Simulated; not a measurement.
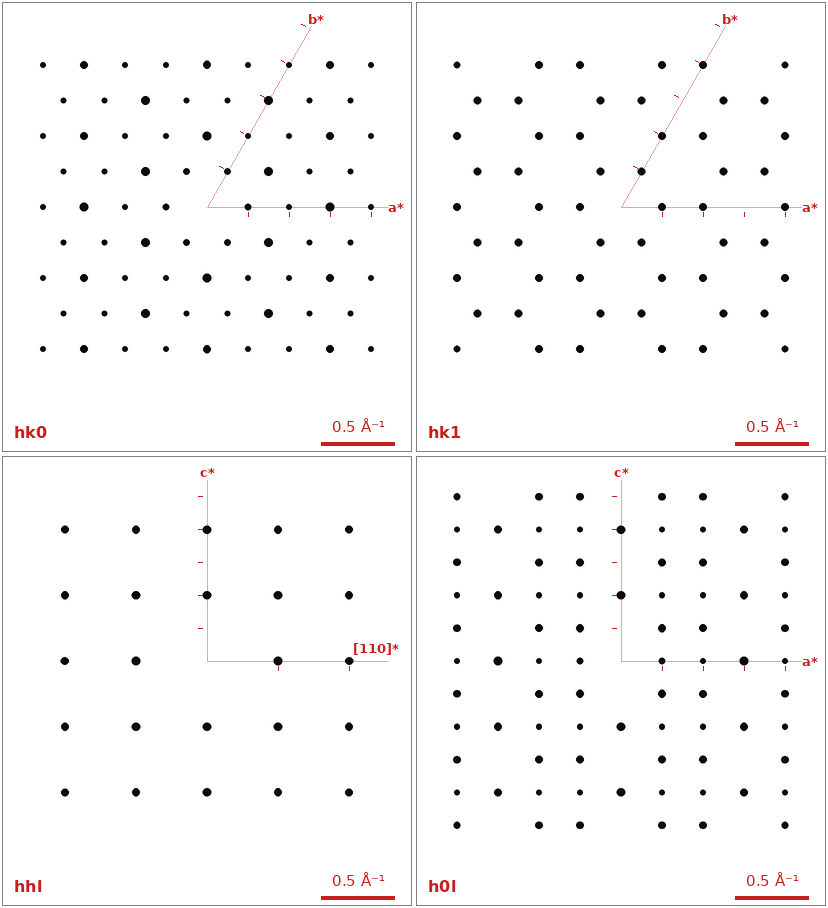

Simulated precession-type sections (neutrons; kinematic intensities, B = 0.5 Å²). The ticks mark integer indices of the conventional cell.

The compound is Te. Structure: the input geometry of an electronic-structure calculation (not necessarily at equilibrium); the starting structure was generated, so it need not be a known form of this composition.

> What cell do the layers give?

a* = 0.284, b* = 0.284, c* = 0.228 Å⁻¹, γ* = 60°; the cell is hexagonal with a = 4.06 Å, c = 4.39 Å (hexagonal axes).

> Which reflection conditions do the layers show?

Reflections are present only under these conditions. hkl: no condition; hk0: no condition; h0l: no condition; hhl: l = 2n; 00l: l = 2n. The lattice is primitive (P). Further gaps, such as 0 3 1, 3 0 1, 3 0 3, come from atoms on special positions, not from the group's general conditions.

> Which space groups fit?

The intensities have Laue symmetry 6/mmm (the hk0 layer shows 6mm, hk1 shows 6mm). With these conditions the candidates are P6_3mc (No. 186), P-62c (No. 190), P6_3/mmc (No. 194). Diffraction geometry alone does not choose among them; the structure has P6_3/mmc.

The calculation behind this (2 atoms in its input) took 36 s of wall time on one thread of Intel Xeon Platinum 8259CL (Skylake/Cascade Lake). The command was `dft run input.yaml --threads 1 --pin off --max-ram 3584MiB --backend cpu --events-out ev --progress --plain --runs-dir out`. The host was shared with other jobs. The program was a development build.
